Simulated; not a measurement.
# Calculations on H2CO

**1. Relaxation**

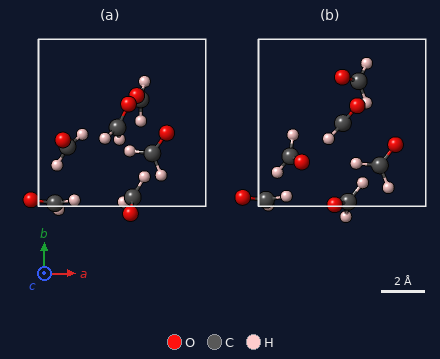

The structure of an amorphous cell of composition H$_{2}$CO before (left) and after (right) a relaxation, at one scale.

A ball-and-stick model of the cell of the calculation, seen along the c axis.

The cell holds 6 H2CO. The run prepares the start of a later molecular dynamics calculation, from a guessed geometry.

Level of theory: DFT PBE, scalar-relativistic, plane waves, PAW.

Input
```yaml
crystal:
  lattice:
    - [7.806832, 0.0, 0.0]
    - [0.0, 7.806832, 0.0]
    - [0.0, 0.0, 7.806832]
  atoms:
    - { symbol: O, position: [0.1461282, 0.3971892, 0.5485089] }
    - { symbol: C, position: [0.1733928, 0.3575646, 0.3998061] }
    - { symbol: H, position: [0.2620468, 0.4307129, 0.317469] }
    - { symbol: H, position: [0.1109973, 0.2462537, 0.3389267] }
    - { symbol: O, position: [0.5876671, 0.6628672, 0.3993891] }
    - { symbol: C, position: [0.6112622, 0.6398448, 0.2466174] }
    - { symbol: H, position: [0.6340058, 0.7468208, 0.1570156] }
    - { symbol: H, position: [0.6112431, 0.5106956, 0.1890837] }
    - { symbol: O, position: [-0.0450753, 0.039281, 0.9432652] }
    - { symbol: C, position: [0.0983772, 0.0193528, 0.8845266] }
    - { symbol: H, position: [0.120048, -0.0184037, 0.750011] }
    - { symbol: H, position: [0.2148664, 0.0379163, 0.9624707] }
    - { symbol: O, position: [0.5382671, 0.6114068, 0.8338527] }
    - { symbol: C, position: [0.4722657, 0.4714317, 0.8120178] }
    - { symbol: H, position: [0.4837918, 0.4010038, 0.6899658] }
    - { symbol: H, position: [0.3971732, 0.4070488, 0.9130404] }
    - { symbol: O, position: [0.7666495, 0.438627, 0.4873245] }
    - { symbol: C, position: [0.680844, 0.3173407, 0.4388164] }
    - { symbol: H, position: [0.5457223, 0.3315909, 0.3997184] }
    - { symbol: H, position: [0.7333261, 0.186279, 0.4311961] }
    - { symbol: O, position: [0.5500715, -0.0433135, 0.7998537] }
    - { symbol: C, position: [0.5638083, 0.0548797, 0.6790424] }
    - { symbol: H, position: [0.6333419, 0.1775563, 0.6892962] }
    - { symbol: H, position: [0.5075046, 0.0267734, 0.5524345] }
basis:
  ecutwfc: 420.0
kpoints:
  mp_grid: { grid: [1, 1, 1] }
hamiltonian:
  xc: pbe
scf:
  occupations: { method: fermi_dirac, width: 0.05 }
  lower_state_search: "off"
relax:
  f_tol: 0.3
  max_steps: 15
  adjacent_minimum: "off"
```

Run as
```bash
dft run input.yaml --threads 1 --pin off --max-ram 3072MiB --backend cpu --events-out ev --progress --plain --runs-dir out
```

Summarise the run.

The largest move is that of O1, 1.36 Å roughly along [1 −1 0]. By element the largest moves are O 1.36 Å, H 1.09 Å, C 0.85 Å. The lattice vectors keep their values. Some distances before and after: C10–H11 1.104 → 1.115 Å, C10–H12 1.104 → 1.115 Å, O13–C14 1.220 → 1.212 Å. After 10 accepted moves (11 points after the start) the energy has fallen by 55.7 meV per atom. Largest force component: 1.7 eV/Å at the start, 0.27 eV/Å at the end. The line search rejected the trial step at point 9 of the run, counted from 0.

Limits of the set-up: the periodic images lie only 7.8 Å apart, so the values are limited by the cell's size.

**2. Dynamics**

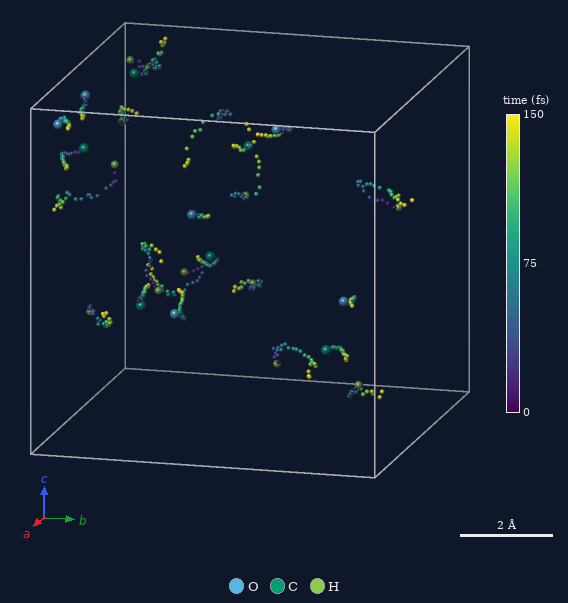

Molecular dynamics of a periodic cell with 6 H2CO at 0.629 g/cm³, 150 fs long. Dots mark each atom's position at evenly spaced times, coloured by time; spheres stand at the starting positions. Seen slightly off an axis in the simulation cell.

All numbers below come from an electronic-structure code, DFT PBE, scalar-relativistic, plane waves, PAW. Run with plane-wave cutoff 420 eV; k-point mesh 1 × 1 × 1; Fermi-Dirac smearing 0.05 eV; Langevin thermostat (NVT); set temperature 300 K; time step 0.5 fs; friction 0.02 per fs.

Input file:
```yaml
crystal:
  lattice:
    - [7.806832, 0.0, 0.0]
    - [0.0, 7.806832, 0.0]
    - [0.0, 0.0, 7.806832]
  atoms:
    - { symbol: O, position: [0.25839372, 0.26534517, 0.52711228] }
    - { symbol: C, position: [0.19011526, 0.30007439, 0.39138341] }
    - { symbol: H, position: [0.2054682, 0.42761423, 0.32629241] }
    - { symbol: H, position: [0.11266282, 0.203545, 0.32016723] }
    - { symbol: O, position: [0.50148386, 0.7728615, 0.37106934] }
    - { symbol: C, position: [0.59946384, 0.74856125, 0.25255551] }
    - { symbol: H, position: [0.64687993, 0.85567571, 0.17105681] }
    - { symbol: H, position: [0.64499799, 0.61870811, 0.21576805] }
    - { symbol: O, position: [-0.09465699, 0.05374061, 0.93492083] }
    - { symbol: C, position: [0.04494892, 0.03984601, 0.8673282] }
    - { symbol: H, position: [0.0587399, 0.00779862, 0.72880326] }
    - { symbol: H, position: [0.16716261, 0.06105778, 0.93800606] }
    - { symbol: O, position: [0.59091508, 0.6019687, 0.87908879] }
    - { symbol: C, position: [0.50485811, 0.49794669, 0.80239337] }
    - { symbol: H, position: [0.50501859, 0.48932411, 0.65934258] }
    - { symbol: H, position: [0.41901944, 0.40482846, 0.87032019] }
    - { symbol: O, position: [0.81938504, 0.36927414, 0.38646031] }
    - { symbol: C, position: [0.72615022, 0.24550758, 0.37898825] }
    - { symbol: H, position: [0.58378572, 0.2573705, 0.38788451] }
    - { symbol: H, position: [0.77629, 0.1121292, 0.36480926] }
    - { symbol: O, position: [0.45538187, 0.01000903, 0.90372531] }
    - { symbol: C, position: [0.5358619, 0.02799633, 0.77171228] }
    - { symbol: H, position: [0.62288, 0.14097238, 0.75426362] }
    - { symbol: H, position: [0.52251958, -0.06143569, 0.66019704] }
basis:
  ecutwfc: 420.0
kpoints:
  mp_grid: { grid: [1, 1, 1] }
hamiltonian:
  xc: pbe
scf:
  occupations: { method: fermi_dirac, width: 0.05 }
  lower_state_search: "off"
md:
  timestep: 0.5
  n_steps: 300
  ensemble: nvt_langevin
  temperature: 300.0
  initial_velocities: maxwell_boltzmann
  seed: 182279
  friction: 0.02
```

Launched with:
```bash
dft run input.yaml --threads 1 --pin off --max-ram 3072MiB --backend cpu --events-out ev --progress --plain --runs-dir out
```

### Describe the motion.

Root-mean-square distances from the starting positions over the second half, with the common drift of all atoms taken out: H 1.09 Å, C 0.40 Å, O 0.32 Å. The heavy atoms stay within a fraction of a molecule's size of their starting places, while the hydrogen atoms travel further, as molecules turn; so short a run doesn't tell a liquid from a solid.

Limits of the set-up: the periodic images lie only 7.8 Å apart, so the values are limited by the cell's size.

**3. Dynamics**

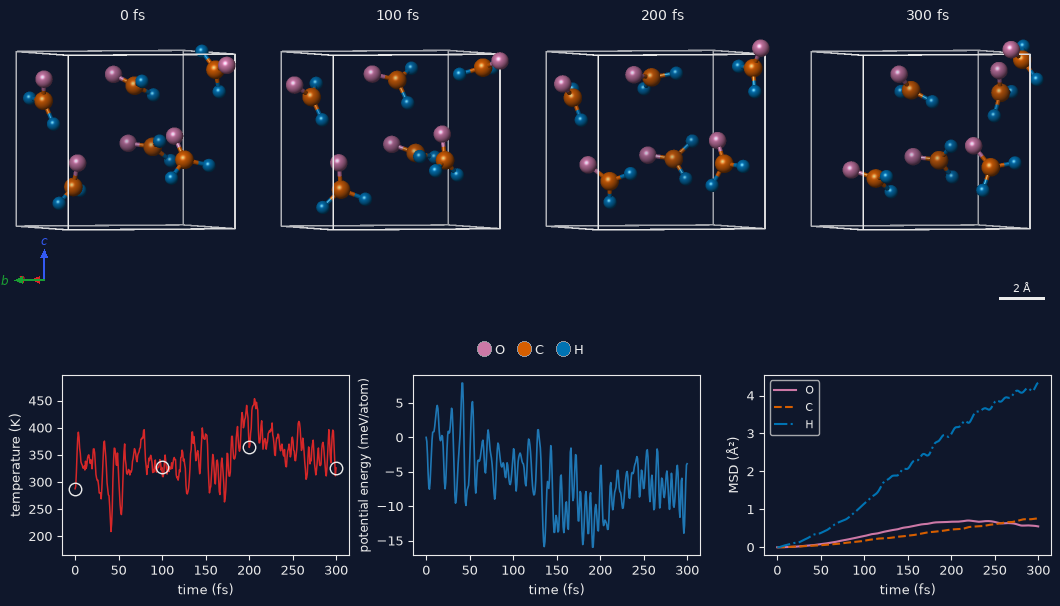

A Born-Oppenheimer molecular dynamics run of a periodic cell with 6 H2CO at 0.629 g/cm³, 300 fs long. It starts from the last geometry of an earlier run, with fresh velocities. Frames and the history of the run. Style: ball-and-stick. Shown: the simulation cell, from a free direction. Atoms that leave the cell re-enter on the other side.

Computed with DFT PBE, scalar-relativistic, plane waves, PAW. Settings: plane-wave cutoff 420 eV; k-point mesh 1 × 1 × 1; Fermi-Dirac smearing 0.05 eV; Langevin thermostat (NVT); set temperature 300 K; time step 0.75 fs; friction 0.01 per fs.

The input:
```yaml
crystal:
  lattice:
    - [7.806832, 0.0, 0.0]
    - [0.0, 7.806832, 0.0]
    - [0.0, 0.0, 7.806832]
  atoms:
    - { symbol: O, position: [0.23013851, 0.28578334, 0.5233781] }
    - { symbol: C, position: [0.17589686, 0.24298745, 0.38880012] }
    - { symbol: H, position: [0.13104806, 0.33512782, 0.28547245] }
    - { symbol: H, position: [0.17289069, 0.09745119, 0.35530612] }
    - { symbol: O, position: [0.50601056, 0.78140819, 0.36635126] }
    - { symbol: C, position: [0.57750317, 0.78430431, 0.22774553] }
    - { symbol: H, position: [0.54698994, 0.87949248, 0.13532151] }
    - { symbol: H, position: [0.69762572, 0.70796182, 0.205489] }
    - { symbol: O, position: [-0.08002444, 0.0690214, 0.93401954] }
    - { symbol: C, position: [0.07125163, 0.08962646, 0.90572663] }
    - { symbol: H, position: [0.12425731, 0.05070905, 0.77880494] }
    - { symbol: H, position: [0.15950713, 0.14355838, 1.01016143] }
    - { symbol: O, position: [0.6060424, 0.53488991, 0.870623] }
    - { symbol: C, position: [0.50976815, 0.43789756, 0.80737187] }
    - { symbol: H, position: [0.36983116, 0.43759941, 0.83556889] }
    - { symbol: H, position: [0.55940661, 0.30984207, 0.75255066] }
    - { symbol: O, position: [0.84763882, 0.37160662, 0.46932007] }
    - { symbol: C, position: [0.74768541, 0.25559204, 0.45045288] }
    - { symbol: H, position: [0.61248336, 0.25587356, 0.48597039] }
    - { symbol: H, position: [0.7887414, 0.13483889, 0.36918659] }
    - { symbol: O, position: [0.48109143, -0.00938578, 0.84900343] }
    - { symbol: C, position: [0.56516745, -0.03340926, 0.72278679] }
    - { symbol: H, position: [0.52293267, -0.07940442, 0.59028322] }
    - { symbol: H, position: [0.69880424, 0.00864657, 0.7355157] }
basis:
  ecutwfc: 420.0
kpoints:
  mp_grid: { grid: [1, 1, 1] }
hamiltonian:
  xc: pbe
scf:
  occupations: { method: fermi_dirac, width: 0.05 }
  lower_state_search: "off"
md:
  timestep: 0.75
  n_steps: 400
  ensemble: nvt_langevin
  temperature: 300.0
  initial_velocities: maxwell_boltzmann
  seed: 63044
  friction: 0.01
```

Command:
```bash
dft run input.yaml --threads 1 --pin off --max-ram 3072MiB --backend cpu --events-out ev --progress --plain --runs-dir out
```

Describe the run.

The mean temperature in the second half is 362 K (standard deviation 38 K). The potential energy in the second half lies on average 8.3 meV per atom below the first frame. Root-mean-square distances from the starting positions over the second half, with the common drift of all atoms taken out: H 1.83 Å, O 0.80 Å, C 0.73 Å. The heavy atoms stay within a fraction of a molecule's size of their starting places, while the hydrogen atoms travel further, as molecules turn; so short a run doesn't tell a liquid from a solid.

Limits of the set-up: the periodic images lie only 7.8 Å apart, so the values are limited by the cell's size.

Wall time of the runs with 24 atoms in the input: PBE relaxation, 30 s; PBE dynamics run (2 runs), 9.8 to 14 min each. They ran on one thread of Arm Neoverse V2. The times give a sense of scale, and aren't a controlled comparison. The hosts were shared with other jobs. The program was a development build.
